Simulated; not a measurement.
**Two runs on CoO**

System: CoO (2 atoms in the cell).
Method of run 1: DFT PBEsol+U, scalar-relativistic, plane waves, PAW, Ueff = 4 eV on Co d, spin-polarised.

The structure was built on a prototype by a generator; it need not be a known phase. Text and figures count atoms from 1; the logs count them from 0 in places.

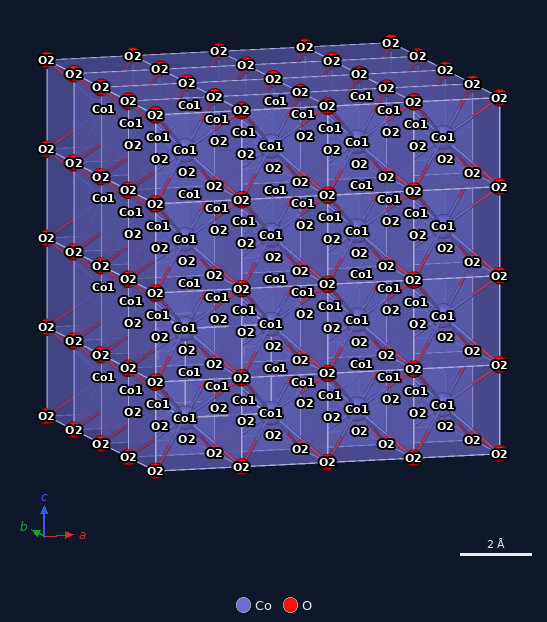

Figure 1. The structure (polyhedral view of the cell of the calculation, repeated 3 × 3 × 3, seen slightly off an axis; polyhedra are completed across the faces of the cell; atoms are numbered from 1 in the order of the input). An atom can appear more than once, as a periodic image.

## The input, run 1
```yaml
crystal:
  lattice:
    - [2.5724608895, 0.0, 0.0]
    - [0.0, 2.5724608895, 0.0]
    - [0.0, 0.0, 2.5724608895]
  atoms:
    - { symbol: Co, position: [0.0, 0.0, 0.0], spin: 3.0 }
    - { symbol: O, position: [0.5, 0.5, 0.5] }
basis:
  ecutwfc: 420
kpoints:
  mp_grid: { grid: [16, 16, 16] }
hamiltonian:
  xc: pbesol
  hubbard: { sites: [{ species: Co, l: d, u_eff: 4.0 }] }
scf:
  occupations: { method: gaussian, width: 0.05 }
output:
  forces: true
  stress: true
  eigenvalues: true
  populations: true
magnetization:
  spin_polarized: true
```

Command:
```bash
dft run input.yaml --threads 1 --pin off --max-ram 2560MiB --backend cpu --events-out ev --progress --plain --runs-dir out
```

Hardware: 1 thread of Arm Neoverse V1, 24 GiB of memory available, shared host.

## Output, shortened to warnings, some set-up lines, iterations and results (run 1)
```
Basis set: ecut = 420 eV, 341 PW (Γ), exchange–correlation on 36×36×36 points (8 copies of the dense FFT grid, shifted against one another)
Symmetry: 48 space group operations
k-points: 165 of 4096
Initial density: superposition of atomic densities (chi_scale 0.1, normalization cell, long waves kept (reshape's long-wave potential 0.00 eV rms))
[...]
SCF iter   1: F=—  HF=-5652.038772 eV  |F-HF|=—  |Δ(HF+E_count)|=         —  Δρ=4.69e-1 (↑1.61e-1 ↓4.69e-1)  dr2=4.79e1  dr2_m=6.56e0  M=0.909 μB ∫|m|=0.946 μB  β_m=0.30  …
SCF iter   2: F=—  HF=-5649.642425 eV  |F-HF|=—  |Δ(HF+E_count)|=    2.40e0  Δρ=1.65e-1 (↑8.72e-2 ↓1.65e-1)  dr2=3.87e0  dr2_m=9.25e-1  M=3.000 μB ∫|m|=3.001 μB  β_m=1.00  …
SCF iter   3: F=—  HF=-5649.019519 eV  |F-HF|=—  |Δ(HF+E_count)|=   6.23e-1  Δρ=5.94e-2 (↑5.94e-2 ↓5.22e-2)  dr2=9.66e-1  dr2_m=2.30e-2  M=3.000 μB ∫|m|=3.010 μB  β_m=0.30  …
SCF iter   4: F=—  HF=-5649.275093 eV  |F-HF|=—  |Δ(HF+E_count)|=   2.56e-1  Δρ=3.21e-2 (↑1.58e-2 ↓3.21e-2)  dr2=2.65e-2  dr2_m=5.99e-2  M=3.000 μB ∫|m|=3.012 μB  β_m=0.30  …
SCF iter   5: F=—  HF=-5649.658749 eV  |F-HF|=—  |Δ(HF+E_count)|=   3.84e-1  Δρ=3.74e-2 (↑1.41e-2 ↓3.74e-2)  dr2=5.64e-2  dr2_m=5.83e-2  M=3.000 μB ∫|m|=3.016 μB  β_m=0.30  …
[... 7 lines ...]
SCF iter  13: F=—  HF=-5650.501831 eV  |F-HF|=—  |Δ(HF+E_count)|=   7.05e-4  Δρ=2.55e-4 (↑2.22e-4 ↓2.55e-4)  dr2=5.84e-6  dr2_m=4.26e-6  M=3.000 μB ∫|m|=3.010 μB  β_m=0.81  …
SCF iter  14: F=—  HF=-5650.501847 eV  |F-HF|=—  |Δ(HF+E_count)|=   1.62e-5  Δρ=4.43e-5 (↑1.88e-5 ↓4.43e-5)  dr2=1.02e-7  dr2_m=1.51e-7  M=3.000 μB ∫|m|=3.010 μB  β_m=0.91  …
SCF iter  15: F=-5650.501848 eV  HF=-5650.501848 eV  |F-HF|=1.97e-8  |Δ(HF+E_count)|=   8.42e-8  Δρ=1.26e-5 (↑1.26e-5 ↓5.36e-6)  dr2=2.04e-8  dr2_m=4.82e-9  M=3.000 μB …
SCF 1 converged in 15 iterations: F = -5650.501848 eV  dr2 = 2.04e-8
SCF iter   1: F=—  HF=-5650.501848 eV  |F-HF|=—  |Δ(HF+E_count)|=         —  Δρ=1.26e-5 (↑1.26e-5 ↓5.36e-6)  dr2=2.04e-8  dr2_m=4.83e-9  M=3.000 μB ∫|m|=3.010 μB  …
preconditioner: auto → none  [insulator: Δε(μ)=1.505 eV  Ē_g=15.826 eV  σ=0.050 eV  W_gap=1.00  n_scr=6 (ndim 8)  ℏωp=34.9 eV  f_vac=0.000  D(μ)=0.00/eV (n_scr^D=0)  ε∞_Penn≈5.9]
an SCF along what the orbitals of the run's state read of its open shells (or to have them read: on a GPU, or by another smearing), with 40 of the crystal's symmetry operations given up (594 k-points in place of 165), reached no lower state that the run goes on to. This is no proof of a minimum
SCF converged after 15 iterations
Magnetization: 3.0000 μB (13.0000 up, 10.0000 down)
Absolute magnetization: 3.0082 μB (∫|ρ↑−ρ↓|, with the PAW one-centre terms)
Spin contamination: 0.0034 ħ² per cell (⟨S²⟩ above its minimum at these occupations)
Per-site moments (μB) at R_I (Å): [(2.5853867769117698, 0.9189742982264267), (0.30693503897062124, 0.9189742982264267)]
Free energy (F): -5650.501848 eV
Harris-Foulkes:  -5650.501848 eV  (|F-HF|=1.97e-8)
Internal energy: -5650.501848 eV  (E = F + TS)
E sigma→0 (E₀):  -5650.501848 eV
Fermi energy:    16.289301 eV
--- Per-component energies (eV) ---
  E_band       = -270.817863
  E_kinetic    = 619.175382
  E_local      = -3191.633890  (includes V_loc(G=0)·N_el)
  E_nonlocal   = 515.919551
  E_hartree    = 1309.425422
  E_xc         = -227.453061
  E_vxc        = -293.850169  (∫ρ·V_xc dr)
  E_hubbard    = 0.769237  (on-site DFT+U / exact-exchange correction)
  E_vhub       = -13.106765  (the Hubbard potential's part of the band-sum identity)
  E_paw        = -1638.218890  (= ΣΔE_a)
  E_vpaw       = -526.164998  (= ΣTr[D̂ρ^β])
  E_aug_tail   = 0.002472  (compensation charges beyond the density's cutoff)
  E_ewald      = -3038.711777
  E_core_change = 0.223707  (= ΣΔE_core)
  E_smearing   = -0.000000  (= −TS)
  E_closure    = -0.000000  (closes the sum)
  Σ components = -5650.501848   (vs F -5650.501848, Δ=0.00e0)
--- Forces (eV/Å), atoms counted from 1 ---
  atom   1  Co    -0.00000000     0.00000000     0.00000000
  atom   2  O      0.00000000     0.00000000     0.00000000
  max |Σ_I F_I| component: 1.62e-29 eV/Å
--- Stress (GPa, compression-positive) ---
       13.072034       0.000000       0.000000
       -0.000000      13.072034       0.000000
        0.000000       0.000000      13.072034
  P = ⅓ Tr σ = 13.0720 GPa (130.720 kbar)
Occupation matrices written to [file]
--- Löwdin populations: 2 sites ---
  site symbol       q [e]    m [muB]
     0     Co     15.8564     2.6268
     1      O      6.9999     0.3702
  spilling = 0.006249 (of n_electrons = 23.000000)
```

Run 2 used a changed input.

## The two runs side by side

```tsv
quantity	run 1	run 2
outcome	converged	converged
free energy per atom (eV)	−2825.2509	−2825.5916
gap on the mesh (eV)	1.51	0.00
net moment of the cell (μB)	3.00	3.00
absolute moment of the cell (μB)	3.01	3.01
pressure (GPa)	13.07	7.02
largest force (eV/Å)	0.000	0.000
irreducible k-points	165	165
plane waves at Γ	341	341
wall time (shared host)	28 s	69 s
```

Which change of the input explains these differences?

The change (lines with − go, lines with + come):
```diff
-  hubbard: { sites: [{ species: Co, l: d, u_eff: 4.0 }] }
+  hubbard: { sites: [{ species: Co, l: d, u_eff: 1.0 }] }
```

The total energies belong to different models, so their difference says nothing on which is more stable or more accurate. The gap of 1.51 eV on the mesh closes. The pressure goes from 13.07 to 7.02 GPa. U penalises partly filled orbitals: filled states of the shell move down and empty ones up, so the larger U gives the wider gap. On the same kind of shared host run 2 took about 2.5 times as long.

## Output, shortened to warnings, some set-up lines, iterations and results (run 2)
```
Basis set: ecut = 420 eV, 341 PW (Γ), exchange–correlation on 36×36×36 points (8 copies of the dense FFT grid, shifted against one another)
Symmetry: 48 space group operations
k-points: 165 of 4096
Initial density: superposition of atomic densities (chi_scale 0.1, normalization cell, long waves kept (reshape's long-wave potential 0.00 eV rms))
[...]
SCF iter   1: F=—  HF=-5654.659509 eV  |F-HF|=—  |Δ(HF+E_count)|=         —  Δρ=5.07e-1 (↑1.66e-1 ↓5.07e-1)  dr2=5.23e1  dr2_m=8.40e0  M=0.703 μB ∫|m|=0.734 μB  β_m=0.30  …
SCF iter   2: F=—  HF=-5651.732460 eV  |F-HF|=—  |Δ(HF+E_count)|=    2.93e0  Δρ=1.82e-1 (↑9.30e-2 ↓1.82e-1)  dr2=4.94e0  dr2_m=1.05e0  M=3.000 μB ∫|m|=3.000 μB  β_m=1.00  …
SCF iter   3: F=—  HF=-5650.808054 eV  |F-HF|=—  |Δ(HF+E_count)|=   9.24e-1  Δρ=6.42e-2 (↑6.42e-2 ↓5.24e-2)  dr2=1.13e0  dr2_m=2.38e-2  M=3.000 μB ∫|m|=3.003 μB  β_m=0.30  …
SCF iter   4: F=—  HF=-5650.890133 eV  |F-HF|=—  |Δ(HF+E_count)|=   8.21e-2  Δρ=2.34e-2 (↑1.98e-2 ↓2.34e-2)  dr2=1.03e-2  dr2_m=6.18e-2  M=3.000 μB ∫|m|=3.005 μB  β_m=0.30  …
SCF iter   5: F=—  HF=-5651.002938 eV  |F-HF|=—  |Δ(HF+E_count)|=   1.13e-1  Δρ=1.73e-2 (↑1.73e-2 ↓1.36e-2)  dr2=1.53e-2  dr2_m=2.69e-2  M=3.000 μB ∫|m|=3.009 μB  β_m=0.65  …
[... 11 lines ...]
SCF iter   1: F=—  HF=-5651.183212 eV  |F-HF|=—  |Δ(HF+E_count)|=         —  Δρ=8.23e-6 (↑5.04e-6 ↓8.23e-6)  dr2=5.98e-9  dr2_m=2.47e-9  M=3.000 μB ∫|m|=3.015 μB  …
SCF iter   2: F=—  HF=-5651.177182 eV  |F-HF|=—  |Δ(HF+E_count)|=   6.03e-3  Δρ=5.49e-3 (↑1.66e-3 ↓5.49e-3)  dr2=4.88e-3  dr2_m=7.31e-4  M=3.000 μB ∫|m|=3.015 μB  …
SCF iter   3: F=—  HF=-5651.183153 eV  |F-HF|=—  |Δ(HF+E_count)|=   5.97e-3  Δρ=3.54e-4 (↑1.08e-4 ↓3.54e-4)  dr2=1.39e-5  dr2_m=4.62e-6  M=3.000 μB ∫|m|=3.015 μB  …
SCF iter   4: F=-5651.183212 eV  HF=-5651.183212 eV  |F-HF|=1.95e-9  |Δ(HF+E_count)|=   5.96e-5  Δρ=4.15e-6 (↑2.18e-6 ↓4.15e-6)  dr2=2.44e-9  dr2_m=5.35e-10  M=3.000 μB …
SCF 2 converged in 4 iterations: F = -5651.183212 eV  dr2 = 2.44e-9
an SCF along what the orbitals of the run's state read of its open shells (or to have them read: on a GPU, or by another smearing), with 40 of the crystal's symmetry operations given up (594 k-points in place of 165), reached no lower state that the run goes on to. This is no proof of a minimum
SCF converged after 15 iterations
Magnetization: 3.0000 μB (13.0000 up, 10.0000 down)
Absolute magnetization: 3.0148 μB (∫|ρ↑−ρ↓|, with the PAW one-centre terms)
Spin contamination: 0.0049 ħ² per cell (⟨S²⟩ above its minimum at these occupations)
Per-site moments (μB) at R_I (Å): [(2.50133823941805, 0.9189742982264267), (0.41638860864018234, 0.9189742982264267)]
Free energy (F): -5651.183212 eV
Harris-Foulkes:  -5651.183212 eV  (|F-HF|=2.00e-9)
Internal energy: -5651.182510 eV  (E = F + TS)
E sigma→0 (E₀):  -5651.182861 eV
Entropy (-TS):   -0.000702 eV (-0.351 meV/atom)
Fermi energy:    16.184108 eV
--- Per-component energies (eV) ---
  E_band       = -259.205081
  E_kinetic    = 619.509155
  E_local      = -3194.338198  (includes V_loc(G=0)·N_el)
  E_nonlocal   = 515.920670
  E_hartree    = 1311.828326
  E_xc         = -227.384474
  E_vxc        = -293.772774  (∫ρ·V_xc dr)
  E_hubbard    = 0.298204  (on-site DFT+U / exact-exchange correction)
  E_vhub       = -3.109700  (the Hubbard potential's part of the band-sum identity)
  E_paw        = -1638.530592  (= ΣΔE_a)
  E_vpaw       = -527.078112  (= ΣTr[D̂ρ^β])
  E_aug_tail   = 0.002469  (compensation charges beyond the density's cutoff)
  E_ewald      = -3038.711777
  E_core_change = 0.223707  (= ΣΔE_core)
  E_smearing   = -0.000702  (= −TS)
  E_closure    = 0.000000  (closes the sum)
  Σ components = -5651.183212   (vs F -5651.183212, Δ=0.00e0)
--- Forces (eV/Å), atoms counted from 1 ---
  atom   1  Co    -0.00000000     0.00000000     0.00000000
  atom   2  O      0.00000000    -0.00000000     0.00000000
  max |Σ_I F_I| component: 1.02e-29 eV/Å
--- Stress (GPa, compression-positive) ---
        7.018790       0.000000       0.000000
        0.000000       7.018790       0.000000
        0.000000       0.000000       7.018790
  P = ⅓ Tr σ = 7.0188 GPa (70.188 kbar)
Occupation matrices written to [file]
--- Löwdin populations: 2 sites ---
  site symbol       q [e]    m [muB]
     0     Co     15.9383     2.5121
     1      O      6.9221     0.4928
  spilling = 0.006072 (of n_electrons = 23.000000)
```

For both runs: The electronic state found may not be the lowest one. For run 1: The cell is under a pressure of 13.1 GPa at this level, so it is not at its volume of zero pressure. For run 2: The cell is under a pressure of 7.0 GPa at this level, so it is not at its volume of zero pressure.
